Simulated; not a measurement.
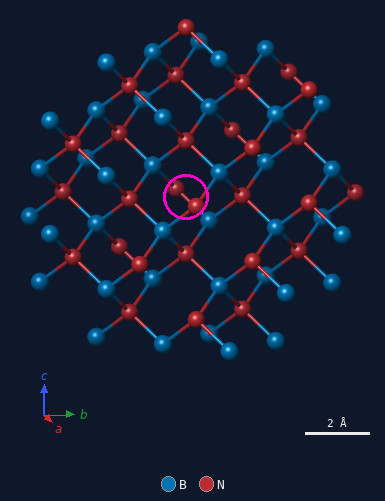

Perfect BN. The picture is a ball-and-stick view of the atoms within 5.4 Å of one point, in a slice 4.2 Å thick across the line of sight, seen slightly off an axis.

All numbers below come from DFT, PBEsol, PAW, plane waves. Set-up: plane-wave cutoff 420 eV; k-point mesh 1 × 1 × 1; mesh shifted by (0.25, 0.25, 0.25); no spin polarisation. Fermi-Dirac smearing of 0.01 eV. A uniform background neutralises the charged cell. The axes drawn are those of the host's conventional cell.

An extra zinc atom is put between the host's atoms (an interstitial) at the ringed place, in charge state +2. The supercell has 64 sites, and the atoms are relaxed at the host's cell.

### Predict the relaxed surroundings of the defect.

The Zn atom starts with 4 B at 1.56 Å, 6 N at 1.80 to 1.81 Å around its place and ends with 4 B at 1.80 to 1.81 Å, 6 N at 1.90 to 1.93 Å. Of the host's atoms, a boron atom moves furthest from its site, by 0.27 Å. The Zn atom itself moves about 0.05 Å from where it was put, the exact value depending on how a shift of the host is counted.

The relaxed defect, seen from the same direction:

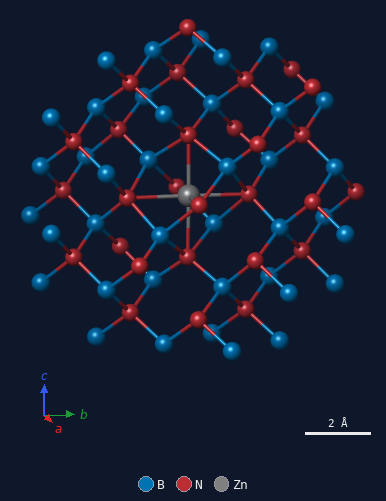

Limits of the set-up: the periodic images lie only 7.2 Å apart, so the values are limited by the cell's size; the cell is charged, on a uniform background, and energies carry no finite-size correction.

The PBEsol relaxation behind this (65 atoms in its input) needed 5.7 s of wall time on one NVIDIA GB200 GPU, with 8 threads of Arm Neoverse V2. Launch command: `dft run in.yaml --threads 8 --pin off --max-ram 118750MiB --runs-dir r --events-out ev --progress --plain --backend cuda --devices 0, --max-vram 170GiB`. The machine was shared, and the program was a development build.
